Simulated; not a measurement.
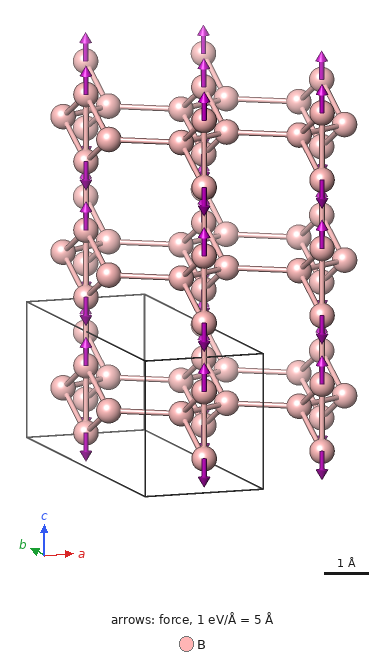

Starting geometry of solid B (a generated structure, set up in Cmmm) with the computed forces as purple arrows. The picture is a ball-and-stick view of the conventional cell (2 times the calculation's cell), repeated 2 × 1 × 3 with one cell outlined, seen slightly off an axis. Lengths and directions refer to the drawn axes.

These are results of an electronic-structure code, DFT PBE, scalar-relativistic, plane waves, PAW, not measurements. (plane-wave cutoff 420 eV; k-point mesh 16 × 16 × 14; occupations gaussian; smearing width 0.1 eV; no spin polarisation; cell and atoms relaxed; force threshold 0.01 eV/Å; at most 80 steps)

**What follows when this structure is relaxed?**

It isn't relaxed: the largest force vector, on B atoms, is 0.14 eV/Å. The final displacements have little in common with the starting forces (cosine between the two patterns 0.04). Over 11 accepted moves (15 points after the start) the energy falls by 0.281 eV per cell of the calculation. The largest force component goes from 0.14 to 0.00071 eV/Å. The pressure goes from −0.04 to 0.00 GPa. The line search rejected the trial steps at points 7, 10 of the run, counted from 0. At 2 points the geometry stayed and the basis and grid were re-selected for the new cell (energy shift of 2.3 meV per cell of the calculation at most each time). The largest moves relative to the cell, 0.12 Å, are those of B atoms. The drawn cell changes as follows: a 2.885 → 2.337 Å (−19.0 %), b 8.144 → 8.612 Å (+5.7 %), c 3.177 → 3.282 Å (+3.3 %); the volume changes by −11.5 %. Some distances before and after: B–B 2.885 → 2.337 Å, B–B 1.571 → 1.649 Å, B–B 1.716 → 1.686 Å, B–B 1.606 → 1.634 Å. Among the angles between lasting bonds that change: B–B–B 114.4° → 87.7°, B–B–B 119.0° → 129.5°, B–B–B 126.9° → 123.8°. The space group stays Cmmm (No. 65).

Time and hardware: the PBE cell relaxation behind this (4 atoms in its input) took 3.7 min (wall time) on one thread of Intel Xeon Platinum 8259CL (Skylake/Cascade Lake), with a peak memory of 0.6 GiB. Launch command: `dft run input.yaml --threads 1 --pin off --max-ram 2560MiB --backend cpu --events-out ev --progress --plain --runs-dir out`. The host was shared, and the program was a development build.
